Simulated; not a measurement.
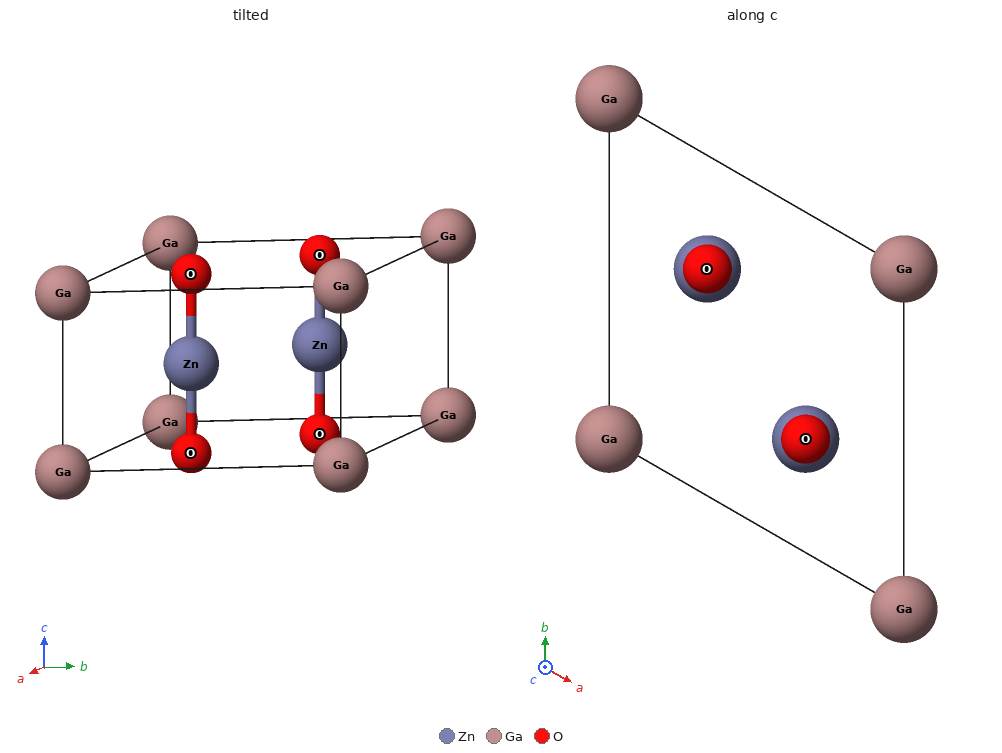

Ball-and-stick representation of a periodic structure, projected slightly off an axis and along the c axis. Atoms at the boundary of the conventional unit cell (the box) are drawn once for each face, edge or corner they touch. Cell: a = 5.44 Å, b = 5.44 Å, c = 3.54 Å, α = 90.00°, β = 90.00°, γ = 120.00°.

Source of the structure: a random cell made by a generator, so it need not be a real form of the compound. Earlier steps of the study, as a rule a relaxation of our own, may have changed the cell and positions, so they can lie some per cent off the listed ones. It went into a calculation with the program.

Question: Caption:

Answer: The material is Zn2GaO2. It belongs to space group P6/mmm (No. 191) and has a primitive hexagonal lattice. Counting shared atoms by their share gives 2 Zn, 1 Ga, 2 O, or 5 atoms. The Zn atoms are each bonded to two O in a linear arrangement at about 1.8 Å. O is coordinated by two Zn in a linear arrangement at about 1.8 Å. The bonds build ZnO chains along [001]; Ga atoms get no bond from the drawing's distance rule.

Results below were computed with DFT PBE, scalar-relativistic, plane waves, PAW; the settings were E_cut = 420 eV, a 12×12×10 mesh of k-points, Gaussian smearing of 0.1 eV, no spin polarisation.

Question: Does it come out as a metal, or with a gap?

Answer: No gap: in this calculation bands cross the Fermi level.

Question: Predict the Bader charges.

Answer: Zn +0.98 e; Ga +0.33 e; O -1.15 e.

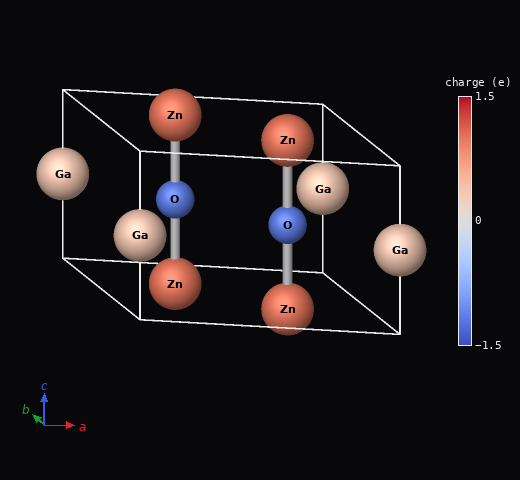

The atoms coloured by those charges. The run's cell of 5 atoms is drawn, so axes and origin can differ from the first picture.

Question: Is the structure in equilibrium?

Answer: Yes. All forces vanish to within 0.01 eV/Å. The pressure is 0.0 GPa, close to zero.

The PBE single point behind this (5 atoms in its input) needed 86 s of wall time on one thread of Arm Neoverse V1, with a peak memory of 0.65 GiB. Launch command: `dft run input.yaml --threads 1 --pin off --max-ram 2560MiB --backend cpu --events-out ev --progress --plain --runs-dir out`. The host was shared, so the time is rough. The program was a development build.
